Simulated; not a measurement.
Run report: InGa3N4, band-structure calculation (part 2 of 2)

The same run, continued: InGa3N4 (P-43m, 8 atoms in the cell); DFT, PBE0, plane waves, PAW, no spin polarisation; cutoff 420 eV, 4×4×4 k-mesh, fixed occupations. The structure was built on a prototype by a generator; it need not be a known phase. The geometry comes from this level: r2SCAN.

Geometry of the input (Å; fractional positions):
```
4.6230  0.0000  0.0000
0.0000  4.6230  0.0000
0.0000  0.0000  4.6230
Ga 0.5000  0.0000  0.0000
N  0.7645  0.2355  0.2355
Ga 0.0000  0.5000  0.0000
N  0.2355  0.7645  0.2355
Ga 0.0000  0.0000  0.5000
N  0.2355  0.2355  0.7645
In 0.5000  0.5000  0.5000
N  0.7645  0.7645  0.7645
```

**Output, continued**
```
--- Forces (eV/Å), atoms counted from 1 ---
  atom   1  Ga    -0.00000000     0.00000000     0.00000000
  atom   2  N     -0.07147962     0.07147962     0.07147962
  atom   3  Ga    -0.00000000     0.00000000    -0.00000000
  atom   4  N      0.07147962    -0.07147962     0.07147962
  atom   5  Ga    -0.00000000     0.00000000     0.00000000
  atom   6  N      0.07147962     0.07147962    -0.07147962
  atom   7  In    -0.00000000     0.00000000     0.00000000
  atom   8  N     -0.07147962    -0.07147962    -0.07147962
  max |Σ_I F_I| component: 4.16e-17 eV/Å
--- Stress (GPa, compression-positive) ---
       -0.689301      -0.000000       0.000000
        0.000000      -0.689301      -0.000000
       -0.000000      -0.000000      -0.689301
  P = ⅓ Tr σ = -0.6893 GPa (-6.893 kbar)
--- Band table (eV; the first three rows and the last of 10) ---
  k-point 0: bands = ["-8.5950", "-8.2436", "-8.2436", "-8.2436", "-7.2052", "-7.2052", "-7.2052", "-7.1080", "-7.1080", "-7.1000", "-7.0069", "-7.0069", "-7.0069", "-6.9454", "-6.9155", "-6.9155", "-6.2526", "-6.2526", "-6.2526", "-5.8410", "-5.8410", "-4.2793", "-4.2793", "-4.2793", "1.9662", "1.9662", "2.8148", "5.5805", "5.5805", "5.5805", "5.8981", "5.8981", "5.8981", "8.5712", "8.5712", "8.5712", "11.3794", "13.6637", "13.6637", "13.6637", "17.0100", "17.3514"]
  k-point 1: bands = ["-8.4639", "-8.2371", "-8.2341", "-8.2341", "-7.1849", "-7.1849", "-7.1260", "-7.0924", "-7.0916", "-7.0551", "-7.0551", "-7.0346", "-7.0036", "-6.9581", "-6.9340", "-6.9130", "-6.3085", "-6.3085", "-6.2629", "-5.8408", "-5.8346", "-4.8964", "-4.1413", "-4.1413", "2.0929", "2.5425", "3.3633", "5.1911", "5.1911", "5.2073", "5.3016", "6.1276", "6.1276", "7.0818", "8.1480", "8.1480", "12.9785", "14.1013", "14.8397", "14.8397", "17.3836", "18.0358"]
  k-point 2: bands = ["-8.3140", "-8.2487", "-8.2241", "-8.2241", "-7.1462", "-7.1462", "-7.1206", "-7.1206", "-7.0988", "-7.0732", "-7.0526", "-6.9886", "-6.9842", "-6.9741", "-6.9106", "-6.7517", "-6.3600", "-6.3600", "-6.3234", "-5.8407", "-5.7663", "-5.6397", "-4.0056", "-4.0056", "2.2472", "3.1189", "4.4380", "4.7679", "4.7679", "4.8247", "4.8458", "5.3569", "6.8049", "6.8049", "7.3589", "7.3589", "14.4526", "14.5817", "16.4905", "16.4905", "17.9082", "18.0641"]
  k-point 9: bands = ["-8.3061", "-8.3061", "-8.3061", "-8.2198", "-7.1852", "-7.1852", "-7.1852", "-7.1536", "-7.1536", "-6.9845", "-6.9845", "-6.9845", "-6.9634", "-6.9634", "-6.9634", "-6.4680", "-6.4680", "-6.4680", "-5.7820", "-5.7820", "-5.2954", "-4.6025", "-4.6025", "-4.6025", "1.1784", "1.1784", "1.1784", "1.7067", "7.1832", "7.1832", "7.3871", "7.3871", "7.3871", "7.9534", "7.9534", "7.9534", "14.6036", "14.6036", "14.6036", "15.0288", "18.9428", "18.9428"]
```

**File bands.tsv**
```
# k_distance	band_0	band_1	band_2	band_3	band_4	band_5	band_6	band_7	band_8	band_9	band_10	band_11	band_12	band_13	band_14	band_15	band_16	band_17	band_18	band_19	band_20	band_21	band_22	band_23	band_24	band_25	band_26	band_27	band_28	band_29	band_30	band_31	band_32	band_33	band_34	band_35	band_36	band_37	band_38	band_39	band_40	band_41
# fermi_ev = 8.571186
# lock_threshold_ev = 1e-6
# [0, 0, 0] at k_distance = 0.000000
# [0, 0.5, 0] at k_distance = 0.679556
# [0.5, 0.5, 0] at k_distance = 1.359112
# [0.5, 0.5, 0.5] at k_distance = 2.038669
# levels_relative_to = fermi_ev
# free_energy_ev = -18489.889230
# largest_residual_norms_ev = 5.406e-4 5.833e-4 5.831e-4 5.832e-4 1.303e-3 1.303e-3 1.473e-3 1.106e-3 1.315e-3 1.697e-3 1.130e-3 1.131e-3 8.170e-4 1.261e-3 1.814e-3 1.896e-3 6.781e-4 6.782e-4 6.033e-4 4.904e-4 5.725e-4 3.778e-4 3.789e-4 4.025e-4 4.940e-4 4.952e-4 8.141e-4 9.124e-4 9.706e-4 9.137e-4 7.015e-4 8.984e-4 1.348e-3 1.319e-3 9.232e-4 9.413e-4 4.916e-4 7.208e-4 5.477e-4 1.423e-3 1.559e-3 1.672e-3
0.000000	-17.166175	-16.814780	-16.814780	-16.814780	-15.776361	-15.776361	-15.776361	-15.679189	-15.679189	-15.671195	-15.578134	-15.578134	-15.578134	-15.516557	-15.486655	-15.486655	-14.823801	-14.823801	-14.823801	-14.412165	-14.412165	-12.850486	-12.850486	-12.850486	-6.604965	-6.604965	-5.756373	-2.990713	-2.990713	-2.990713	-2.673045	-2.673045	-2.673045	0.000000	0.000000	0.000000	2.808260	5.092496	5.092496	5.092496	8.438816	8.780178
0.679556	-16.885196	-16.819864	-16.795283	-16.795283	-15.717427	-15.717427	-15.691800	-15.691800	-15.669968	-15.644424	-15.623761	-15.559831	-15.555407	-15.545300	-15.481746	-15.322901	-14.931219	-14.931219	-14.894577	-14.411837	-14.337481	-14.210924	-12.576825	-12.576825	-6.324002	-5.452250	-4.133212	-3.803334	-3.803334	-3.746480	-3.725358	-3.214236	-1.766284	-1.766284	-1.212258	-1.212258	5.881387	6.010524	7.919275	7.919275	9.337044	9.492875
1.359112	-16.829151	-16.829151	-16.826434	-16.781678	-15.733287	-15.733287	-15.718901	-15.718649	-15.696677	-15.585659	-15.574036	-15.574036	-15.560509	-15.536161	-15.536161	-15.235097	-15.037875	-15.037875	-14.429267	-14.373178	-13.746151	-13.501457	-13.501457	-13.482068	-5.711842	-5.711842	-5.532519	-5.427447	-3.562480	-3.315723	-3.315723	-3.050990	-1.590203	-1.039629	-0.806783	-0.806783	7.309235	8.034366	8.034366	8.635051	8.902753	8.902753
2.038669	-16.877318	-16.877318	-16.877318	-16.791012	-15.756410	-15.756410	-15.756410	-15.724792	-15.724792	-15.555650	-15.555650	-15.555650	-15.534598	-15.534598	-15.534598	-15.039184	-15.039184	-15.039184	-14.353178	-14.353178	-13.866621	-13.173671	-13.173671	-13.173671	-7.392788	-7.392788	-7.392788	-6.864497	-1.387982	-1.387982	-1.184077	-1.184077	-1.184077	-0.617760	-0.617760	-0.617760	6.032384	6.032384	6.032384	6.457583	10.371623	10.371623
```

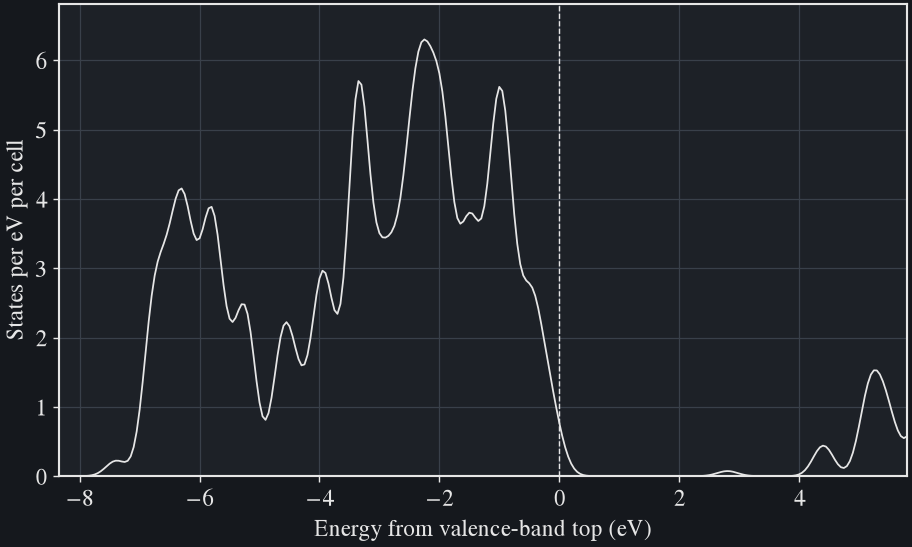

Density of states (the curve is built from the levels of the k mesh with Gaussians 0.4 eV wide, which also blur the band edges), with energies from the valence-band top. There is a gap of 2.81 eV on the k-point mesh. Small ripples come from the finite k-point mesh.

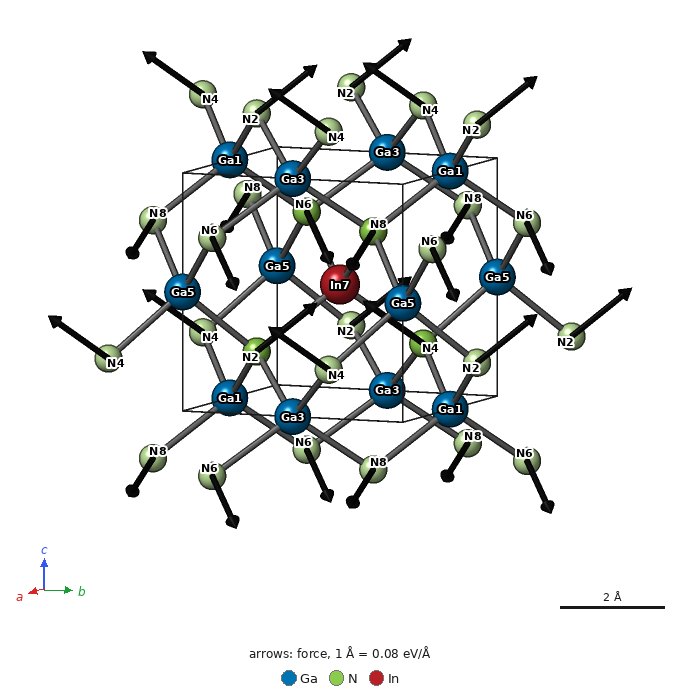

Forces on the atoms as black arrows (ball-and-stick view of the cell of the calculation, seen slightly off an axis; neighbours outside the cell are drawn fainter; atoms are numbered from 1 in the order of the input). The largest act on all 4 N atoms (0.12 eV/Å). The geometry is not a stationary point of this energy.

**Summary**

- outcome: converged
- space group (tolerance 0.01 Å): P-43m (215)
- electrons treated: 72
- free energy: −18489.8892 eV
- Fermi energy: 8.571 eV
- gap on the k-point mesh: 2.81 eV
- pressure: −0.69 GPa
- largest force (length of the vector): 0.124 eV/Å
- wall time: 33 s (CPU time 1.9 min)
- peak memory: 1.8 GiB

**Remarks**

The program warns: the exchange loop's threshold is looser than advised for the stress; the SCF threshold is looser than advised for the printed stress.

Hardware: 4 threads of Intel Xeon 6975P-C (Granite Rapids). The host was shared with other jobs. The program was a development build.
